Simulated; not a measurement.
**SnO: density, localisation and related maps**

```yaml
crystal:
  lattice:
    - [2.68808, 2.69063, -0.00125]
    - [2.69610, -2.69362, -0.00101]
    - [-0.00421, -0.00045, -9.86844]
  atoms:
    - { symbol: Sn, position: [0.01990, 0.99923, 0.00525] }
    - { symbol: Sn, position: [0.01990, 0.99923, 0.50524] }
    - { symbol: Sn, position: [0.51990, 0.49923, 0.73780] }
    - { symbol: Sn, position: [0.51990, 0.49923, 0.23781] }
    - { symbol: O, position: [0.51990, 0.99923, 0.62172] }
    - { symbol: O, position: [0.51990, 0.99923, 0.12172] }
    - { symbol: O, position: [0.01990, 0.49923, 0.62133] }
    - { symbol: O, position: [0.01990, 0.49923, 0.12133] }
```

Space group P4/nmm (the run itself found P1); built by placing these elements on a known structure type.

Method: DFT, PAW plane waves, r2SCAN.

Core electrons are frozen (PAW), and the valence fields are smoothed inside the atomic spheres.

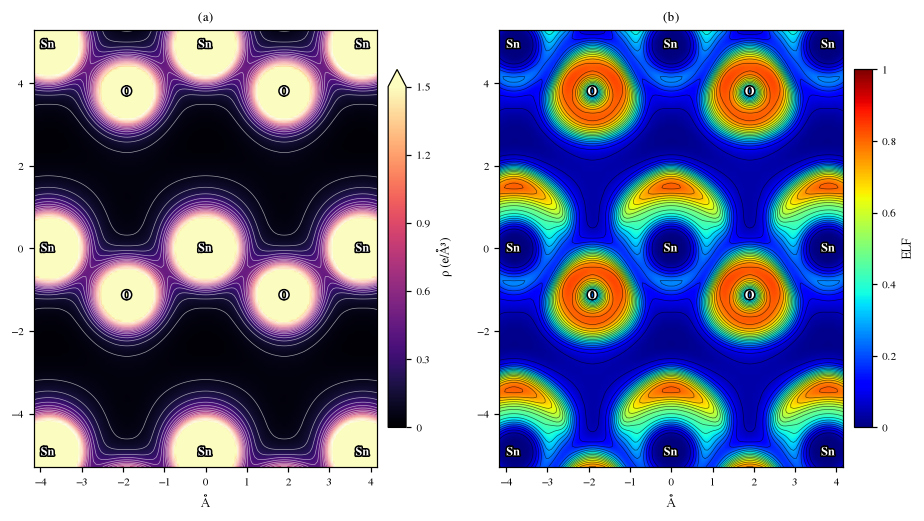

Figure 1. (a) valence pseudo-density; (b) ELF on the (100) plane of the calculation cell.

Q: Read the bonding off the picture.

A:
- Atoms in the plane: Sn and O.
- Sn–O (2.22 Å): the density is about 0.46 e/Å³ at the midpoint; the ELF peaks at about 0.85 in the valence shell of O, 0.6 Å from its nucleus, and is about 0.20 at the midpoint: no localised pair shows between them.
- Between the atoms the lowest density in this plane is 0.02 e/Å³.

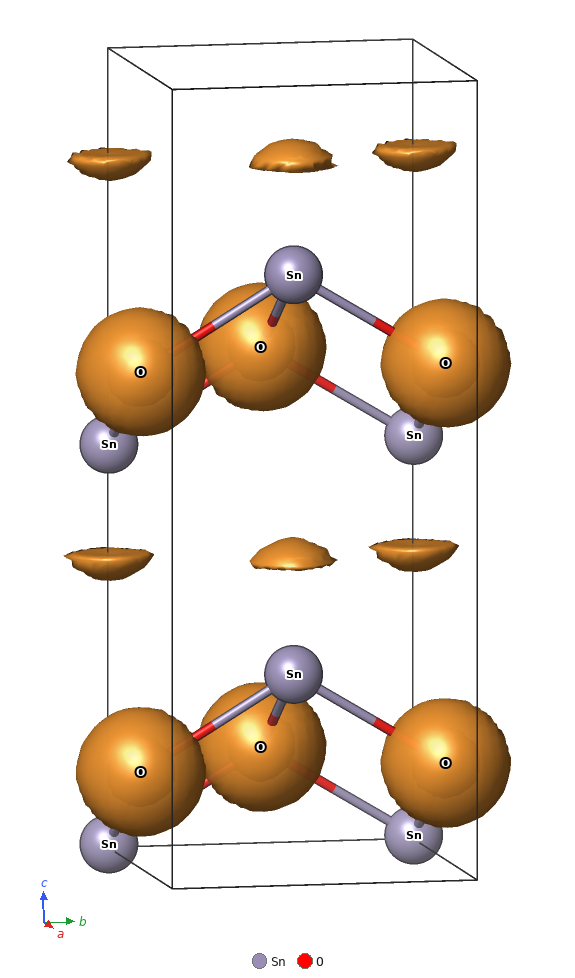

Figure 2. Isosurface of the electron localisation function at 0.75 (orange), seen slightly off an axis. Core shells and regions of very low density are left out. Sticks mark near contacts.

Q: Identify the bonds, lone pairs and shells in this picture.

A: The surface consists of four lobes on Sn, pointing away from the bonds (lone pairs) and four regions wrapped around O (the valence shell of each), counted in one cell of 8 atoms. Any copies at cell faces, edges or corners count once.

The run behind this (8 atoms in its input) took 6 min (wall time) on 2 threads of Arm Neoverse V2. The command was `dft run input.yaml --threads 2 --pin off --max-ram 3584MiB --backend cpu --events-out ev --progress --plain --runs-dir out`. The host was shared, so the time is rough. The program was a development build.
